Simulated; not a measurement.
System: BaTe, space group P6_3/mmc (No. 194) (cell built by us, not taken from a database).

Starting cell:
```xyz
4
Lattice="4.8488 0.0000 0.0000 -2.4244 4.1992 0.0000 0.0000 0.0000 8.6002" Properties=species:S:1:pos:R:3 pbc="T T T"
Ba    0.0000    2.7995    2.1500
Ba    2.4244    1.3997    6.4501
Te    0.0000    0.0000    0.0000
Te    0.0000    0.0000    4.3001
```

Computed with an electronic-structure code: plane-wave density functional theory, PAW datasets, Gaussian smearing 0.05 eV: elastic constants from the stress of strained cells with relaxed atoms, Voigt order in the Cartesian frame of the cell vectors, engineering shear strains. Level: PBE, no spin polarisation.

PAW set soft_2; wave cutoff 420 eV; k mesh 8×8×6; symmetry use detected.

Predict the linear compressibility under hydrostatic pressure as a function of direction in the xy, xz and yz planes.

The linear compressibility is 13.9, 13.9 and 8.71 1/TPa along x, y and z. Over all directions E runs from 31 to 56 GPa, a ratio of 1.80. E is 31 GPa along x, 31 GPa along y and 56 GPa along z, and 37 GPa along the body diagonal x + y + z. The Hill averages are K = 28 GPa and G = 15 GPa, Poisson's ratio 0.27; K/G = 1.86.

Stiffness matrix C (GPa), Voigt order:
```csv
,xx,yy,zz,yz,xz,xy
xx,42.1,20.0,15.8,0.0,0.0,0.0
yy,20.0,42.1,15.8,0.0,0.0,0.0
zz,15.8,15.8,64.4,0.0,0.0,0.0
yz,0.0,0.0,0.0,16.8,0.0,0.0
xz,0.0,0.0,0.0,0.0,16.8,0.0
xy,0.0,0.0,0.0,0.0,0.0,11.0
```

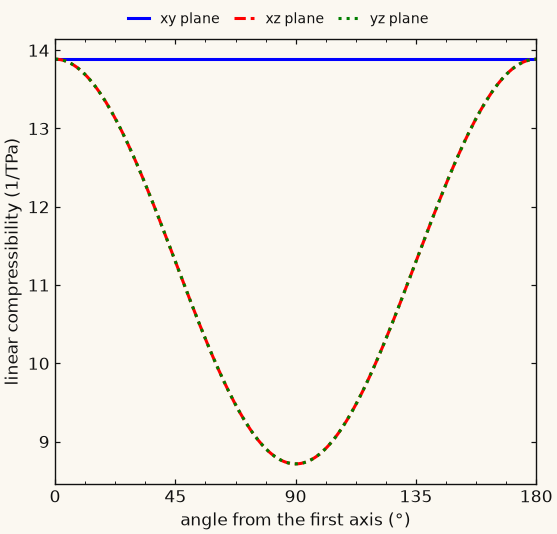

Cost: the PBE elastic-constant run behind this (4 atoms in its input) took 3 min of wall time on 2 threads of Arm Neoverse V1, with a peak memory of 0.84 GiB. The command was `dft run input.yaml --threads 2 --pin off --max-ram 2662MiB --backend cpu --events-out ev --progress --plain --runs-dir out`. The host was shared, so the time is rough. The program was a development build.
